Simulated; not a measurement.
# Band-structure calculation, with input and output: HfO$_{2}$

The run: band-structure calculation of HfO$_{2}$ (3 atoms in the cell). Method and program: DFT PBEsol, scalar-relativistic, plane waves, PAW, no spin polarisation.

The structure was made by a generator, so it may or may not be a known phase. Figures and captions count atoms from 1; the log counts them from 0 in places.

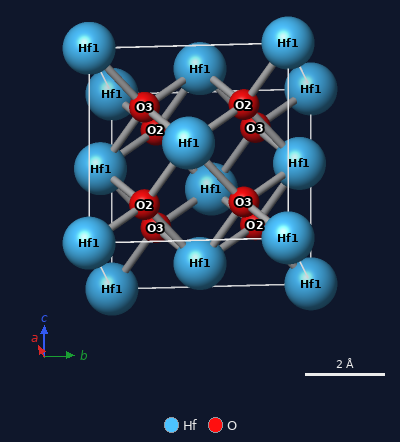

Figure 1. The input geometry (ball-and-stick view of the cell 4 times as large as that of the calculation, set on its symmetry axes, seen at an oblique angle; atoms are numbered from 1 in the order of the input). An atom can appear more than once, as a periodic image. Near neighbours in the periodic cell (some may lie outside the picture): Hf has 8 O at 2.21 Å; O has 4 Hf at 2.21 Å.

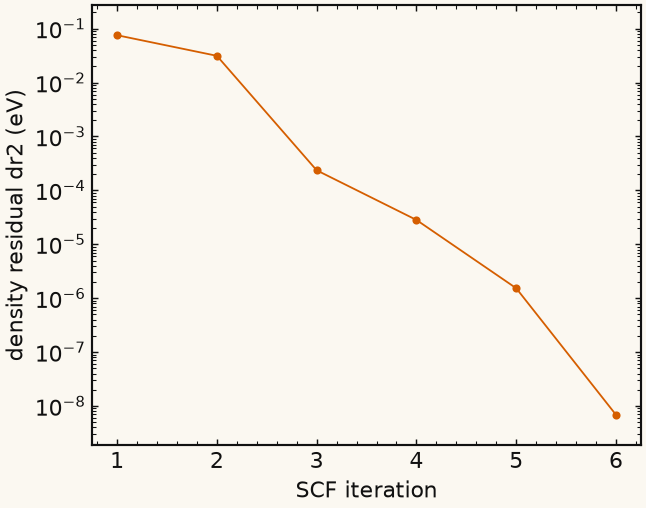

Figure 2. Convergence of the self-consistent field: density residual dr2 against the SCF iteration. The residual falls at every step.

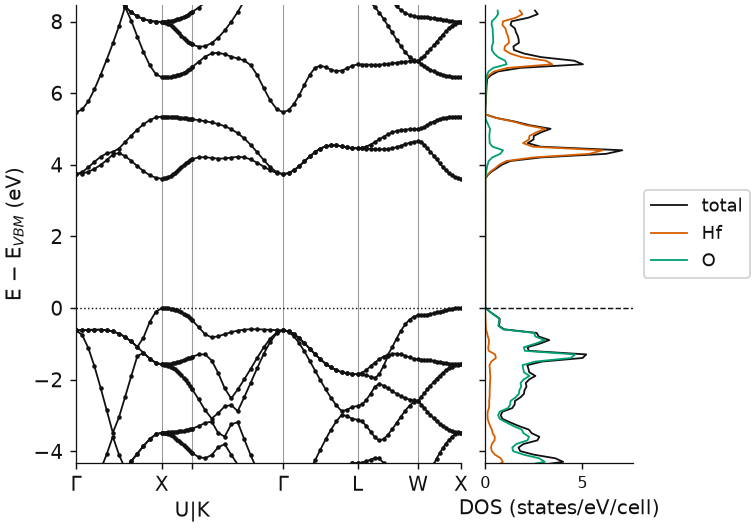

Figure 3. Band structure along Γ–X–U|K–Γ–L–W–X and density of states (projected on Löwdin-orthogonalised atomic shells), with energies from the valence-band top. There is a gap of 3.61 eV on this path, direct, at X.

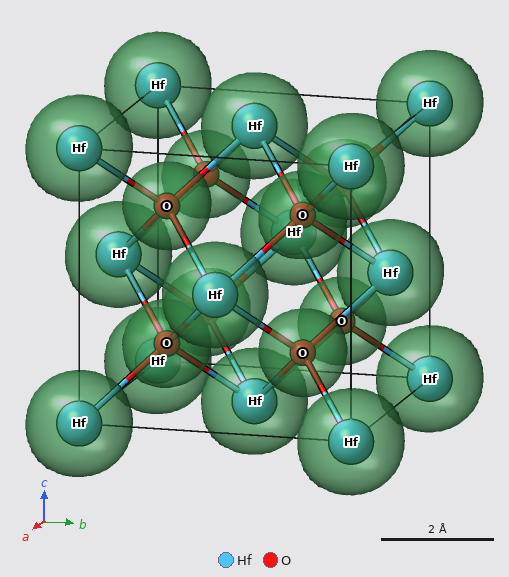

Figure 4. Isosurface of the valence charge density (pseudo) at 0.8 e/Å³ (green), seen slightly off an axis. Sticks mark near contacts. The outline is the cell set on symmetry axes. At this value the density breaks into separate islands; it holds about 80 % of the electrons treated as valence (semicore included). It is pinched off along the Hf–O (2.21 Å) contacts. On the grid the lowest density along these lines, outside the cores, is 0.53 e/Å³ (Hf–O, 2.21 Å). The fields are those of the smooth PAW valence density.

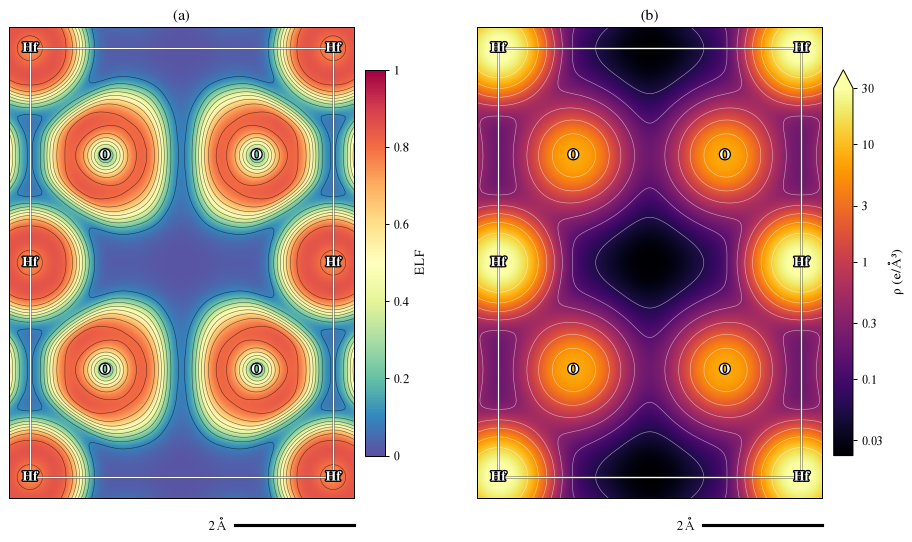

Figure 5. (a) ELF; (b) valence charge density (pseudo) on the (011) plane of the conventional cell. Atoms in the plane: Hf and O. Hf–O (2.21 Å): ρ is about 0.56 e/Å³ halfway; the ELF peaks at about 0.85 in the valence shell of O, 0.6 Å from its nucleus, and drops to about 0.15 between the two atoms. Away from the nuclei the density in this plane falls to 0.02 e/Å³ at its lowest. The strong features right at Hf lie inside the PAW spheres (semicore, d or f shells) and say nothing about bonding.

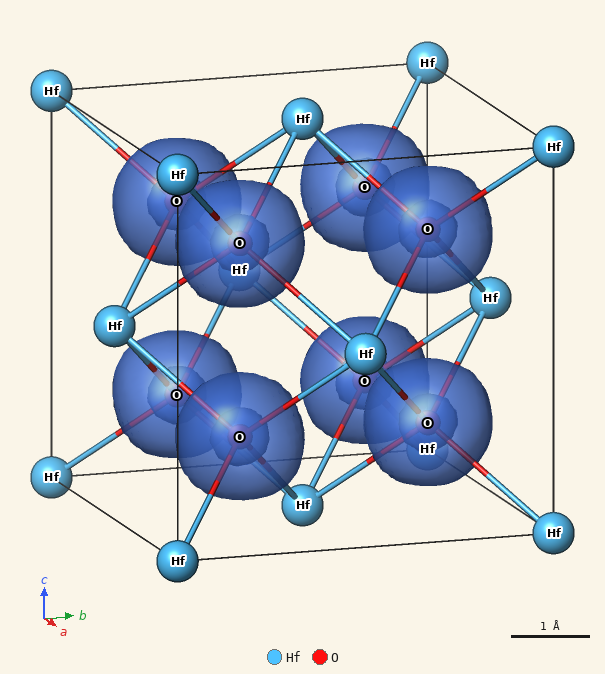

Figure 6. Isosurface of the electron localisation function at 0.7 (blue), seen slightly off an axis. Only the valence region is drawn (cores and ρ < 0.01 e/Å³ removed). Sticks mark near contacts. The outline is the cell set on symmetry axes. Profiles from the grid: Hf–O (2.21 Å): the ELF peaks at about 0.85 in the valence shell of O, 0.6 Å from its nucleus, and drops to about 0.15 between the two atoms.

The input that produced these results follows, with the program's output.

### Input
```yaml
crystal:
  lattice:
    - [0.0, 2.5488307096, 2.5488307096]
    - [2.5488307096, 0.0, 2.5488307096]
    - [2.5488307096, 2.5488307096, 0.0]
  atoms:
    - { symbol: Hf, position: [0.0, 0.0, 0.0] }
    - { symbol: O, position: [0.75, 0.75, 0.75] }
    - { symbol: O, position: [0.25, 0.25, 0.25] }
basis:
  ecutwfc: 420
kpoints:
  mp_grid: { grid: [8, 8, 8] }
  band_path:
    path:
      - [[0.0, 0.0, 0.0], [0.5, 0.0, 0.5], [0.625, 0.25, 0.625]]
      - [[0.375, 0.375, 0.75], [0.0, 0.0, 0.0], [0.5, 0.5, 0.5], [0.5, 0.25, 0.75], [0.5, 0.0, 0.5]]
    npoints: 14
hamiltonian:
  xc: pbesol
scf:
  occupations: { method: gaussian, width: 0.02 }
  n_extra_bands: 7
output:
  forces: true
  stress: true
  eigenvalues: true
  populations: true
  dos: { projected: true, de: 0.02, nscf_kmesh: { grid: [12, 12, 12] } }
  bader: true
  write_density: true
  write_potential: true
  elf: true
  volumetric_format: npy
```

Command:
```bash
dft run input.yaml --threads 1 --pin off --max-ram 2560MiB --backend cpu --events-out ev --progress --plain --runs-dir out
```

### Log
```
scf.n_extra_bands = 7 over 19 filled bands (N_el = 38.0): the run solves 26 bands
Engine: dft, aarch64-unknown-linux-gnu
Pseudopotentials: kind: paw
Pseudopotential: Hf, paw, valence charge 26, recommended cutoff 420 eV (normal), Hf.paw
Pseudopotential: O, paw, valence charge 6, recommended cutoff 420 eV (normal), O.paw
Functional definition: PBEsol
  exchange = pbesol_x
  correlation = pbesol_c
Crystal: 3 atoms, lattice volume = 33.117 Å³
Basis set: ecut = 420 eV, 645 PW (Γ), exchange–correlation on 50×50×50 points (8 copies of the dense FFT grid, shifted against one another)
Bands: 26, of which v1, the nominal top of the filled ones, is band 19 counted from 1 (18 counted from 0)
Symmetry: 48 space group operations
Space group: Fm-3m (ITA 225), of the structure as read, at distance tolerance 3.2e-5 Å
k-points: 29 of 512
Non-local potential: Hf, projectors of the file, l = 0: 3, l = 1: 2, l = 2: 2, l = 3: 3
Non-local potential: O, projectors of the file, l = 0: 2, l = 1: 2, l = 2: 1
PAW form: soft (Blöchl's): semilocal exchange-correlation on the pseudo side does not see the compensation charge
PAW frozen core: Hf, regenerated for the run's functional, and the local potential with it (the file was generated under x = pbe(κ = 0.804, μ = 0.2195149727645171), c = pbe(β = 0.06672455060314922))
PAW frozen core: O, regenerated for the run's functional, and the local potential with it (the file was generated under x = pbe(κ = 0.804, μ = 0.2195149727645171), c = pbe(β = 0.06672455060314922))
PAW one-centre angular grid: Hf, 590 points (default); XC on 64 Gauss nodes
PAW one-centre angular grid: O, 110 points (default); XC on 64 Gauss nodes
Initial density: superposition of atomic densities (neutral atoms: chi_scale 0, normalization atom), corrected by the library's trained network
Initial wavefunctions: pseudopotential atomic-orbital guess
Functional: x = pbesol(κ = 0.804, μ = 0.12345679012345678), c = pbesol(β = 0.046)
SCF iter   1: F=—  HF=-16725.066021 eV  |F-HF|=—  |Δ(HF+E_count)|=         —  Δρ=1.69e-2  dr2=7.57e-2  ethr=1.77e-3  ⟨swp⟩=5.2  Hψ=2812  notcnv=0  defer=1
preconditioner: auto → none  [insulator: Δε(μ)=3.416 eV  Ē_g=20.077 eV  σ=0.020 eV  W_gap=1.00  n_scr=14 (ndim 8)  ℏωp=38.7 eV  f_vac=0.064  D(μ)=0.00/eV (n_scr^D=0)  ε∞_Penn≈4.7]
SCF iter   2: F=—  HF=-16725.055371 eV  |F-HF|=—  |Δ(HF+E_count)|=   1.06e-2  Δρ=1.07e-2  dr2=3.14e-2  ethr=1.99e-4  ⟨swp⟩=2.0  Hψ=1579  notcnv=0  defer=38
SCF iter   3: F=—  HF=-16725.046927 eV  |F-HF|=—  |Δ(HF+E_count)|=   8.44e-3  Δρ=1.29e-3  dr2=2.36e-4  ethr=8.27e-5  ⟨swp⟩=2.1  Hψ=1234  notcnv=0  defer=38
SCF iter   4: F=—  HF=-16725.047034 eV  |F-HF|=—  |Δ(HF+E_count)|=   1.07e-4  Δρ=5.28e-4  dr2=2.83e-5  ethr=6.20e-7  ⟨swp⟩=2.4  Hψ=1243  notcnv=0  defer=38
SCF iter   5: F=—  HF=-16725.047099 eV  |F-HF|=—  |Δ(HF+E_count)|=   6.48e-5  Δρ=1.22e-4  dr2=1.53e-6  ethr=7.45e-8  ⟨swp⟩=2.5  Hψ=1246  notcnv=0  defer=38
SCF iter   6: F=-16725.047101 eV  HF=-16725.047101 eV  |F-HF|=6.90e-9  |Δ(HF+E_count)|=   2.35e-6  Δρ=6.60e-6  dr2=6.86e-9  ethr=2.63e-10  ⟨swp⟩=10.7  Hψ=5319  notcnv=0
SCF 1 converged in 6 iterations: F = -16725.047101 eV  dr2 = 6.86e-9
  greatest PAW one-centre occupation: 0.999 electrons in one spin orbital (limit 2), on the Hf atom at site 0 (counted from 0), in its partial waves of l = 3
NSCF: frozen V_eff on 86 k-points
NSCF: frozen V_eff on 72 k-points
SCF converged after 6 iterations
Free energy (F): -16725.047101 eV
Harris-Foulkes:  -16725.047101 eV  (|F-HF|=6.90e-9)
Internal energy: -16725.047101 eV  (E = F + TS)
E sigma→0 (E₀):  -16725.047101 eV
Fermi energy:    17.383610 eV
--- Per-component energies (eV) ---
  E_band       = 35.254236
  E_kinetic    = 768.831479
  E_local      = -5786.037534  (includes V_loc(G=0)·N_el)
  E_nonlocal   = -1141.291504
  E_hartree    = 2646.600410
  E_xc         = -442.878230
  E_vxc        = -452.405868  (∫ρ·V_xc dr)
  E_paw        = -7110.300825  (= ΣΔE_a)
  E_vpaw       = 1352.956073  (= ΣTr[D̂ρ^β])
  E_aug_tail   = 0.004988  (compensation charges beyond the density's cutoff)
  E_ewald      = -5661.297553
  E_core_change = 1.321667  (= ΣΔE_core)
  E_smearing   = -0.000000  (= −TS)
  E_closure    = -0.000000  (closes the sum)
  Σ components = -16725.047101   (vs F -16725.047101, Δ=0.00e0)
--- Forces (eV/Å), atoms counted from 1 ---
  atom   1  Hf    -0.00000000     0.00000000     0.00000000
  atom   2  O      0.00000000     0.00000000     0.00000000
  atom   3  O     -0.00000000     0.00000000     0.00000000
  max |Σ_I F_I| component: 8.10e-18 eV/Å
--- Stress (GPa, compression-positive) ---
       -7.882014       0.000000       0.000000
        0.000000      -7.882014      -0.000000
        0.000000      -0.000000      -7.882014
  P = ⅓ Tr σ = -7.8820 GPa (-78.820 kbar)
--- Band table (eV; the first three rows and the last of 29) ---
  k-point 0: bands = ["-45.4780", "-14.0194", "-14.0194", "-14.0194", "-3.0498", "-0.2104", "4.6141", "4.6141", "4.6141", "4.6783", "4.6783", "4.6783", "4.8835", "10.2276", "10.2276", "10.2276", "14.9573", "14.9573", "14.9573", "19.3182", "19.3182", "21.0442", "25.7956", "25.7956", "25.7956", "29.3596"]
  k-point 1: bands = ["-45.4761", "-14.0844", "-14.0265", "-14.0265", "-2.8480", "-0.3509", "4.6172", "4.6172", "4.6179", "4.6728", "4.6728", "4.6785", "4.8385", "10.3794", "10.3794", "10.6505", "14.4874", "14.6701", "14.6701", "19.6053", "19.6053", "21.6632", "25.0968", "25.5326", "25.5326", "28.8520"]
  k-point 2: bands = ["-45.4715", "-14.2357", "-14.0437", "-14.0437", "-2.3679", "-0.6414", "4.6234", "4.6234", "4.6297", "4.6621", "4.6621", "4.6788", "4.7588", "10.7513", "10.7513", "11.6233", "13.5637", "14.1471", "14.1471", "20.0317", "20.0317", "22.3462", "24.5444", "25.0633", "25.0633", "27.8585"]
  k-point 28: bands = ["-45.4606", "-14.3030", "-14.3030", "-14.1410", "-1.1352", "-1.1352", "4.6397", "4.6427", "4.6442", "4.6475", "4.6475", "4.6691", "4.6691", "10.2716", "10.4732", "12.9901", "12.9901", "14.1429", "15.3703", "20.2327", "20.5724", "22.4690", "22.4690", "23.7141", "28.1249", "29.2428"]
--- Löwdin populations: 3 sites ---
  site symbol       q [e]
     0     Hf     24.5607
     1      O      6.6695
     2      O      6.6695
  spilling = 0.002640 (of n_electrons = 38.000000)
--- Bader charges: 3 sites ---
  site symbol  charge [e]  shift [e]
     0     Hf      2.6602     0.0040
     1      O     -1.3301     0.0020
     2      O     -1.3301     0.0020
  estimated error of the sums over rays = 2.0e-4 e
```

### File bader_charges.tsv
```
# site	symbol	x_ang	y_ang	z_ang	partial_charge_e	electrons	volume_ang3	relative_density_drop	shared_charge_e	partial_wave_shift_e
# quadrature_error_electrons = 2.0e-4
0	Hf	0.0000	0.0000	0.0000	2.66016	69.33984	9.97	-	2.66016	0.00403
1	O	3.8232	3.8232	3.8232	-1.33007	9.33007	11.58	-	-1.33007	0.00202
2	O	1.2744	1.2744	1.2744	-1.33009	9.33009	11.58	-	-1.33009	0.00202
```

### File populations.tsv
```
# site	symbol	l	j	q
# orbitals = lowdin
# n_electrons = 38.000000
# spilling = 0.002640
0	Hf	0_5S	-	1.969860
0	Hf	0_6S	-	0.457367
0	Hf	1_5P	-	5.987098
0	Hf	2_5D	-	2.147937
0	Hf	3_4F	-	13.998456
1	O	0_2S	-	1.698068
1	O	1_2P	-	4.971410
2	O	0_2S	-	1.698068
2	O	1_2P	-	4.971410
```

### Key numbers

```json
{"quantity": "outcome", "value": "converged"}
{"quantity": "space group (tolerance 0.01 Å)", "value": "Fm-3m (225)"}
{"quantity": "electrons treated", "value": "38"}
{"quantity": "free energy", "value": "−16725.0471 eV"}
{"quantity": "Fermi energy", "value": "17.384 eV"}
{"quantity": "gap on the k-point mesh", "value": "3.61 eV"}
{"quantity": "gap on the band path", "value": "3.61 eV"}
{"quantity": "pressure", "value": "−7.88 GPa"}
{"quantity": "largest force (length of the vector)", "value": "under 0.001 eV/Å"}
{"quantity": "hardware", "value": "1 thread of Arm Neoverse N1, 60 GiB of memory available, shared host"}
{"quantity": "wall time", "value": "29 s"}
{"quantity": "peak memory", "value": "0.3 GiB"}
```

### Notes

Spin–orbit coupling is left out, which matters for Hf. The cell is under a tension of 7.9 GPa at this level, so it is not at its volume of zero pressure.
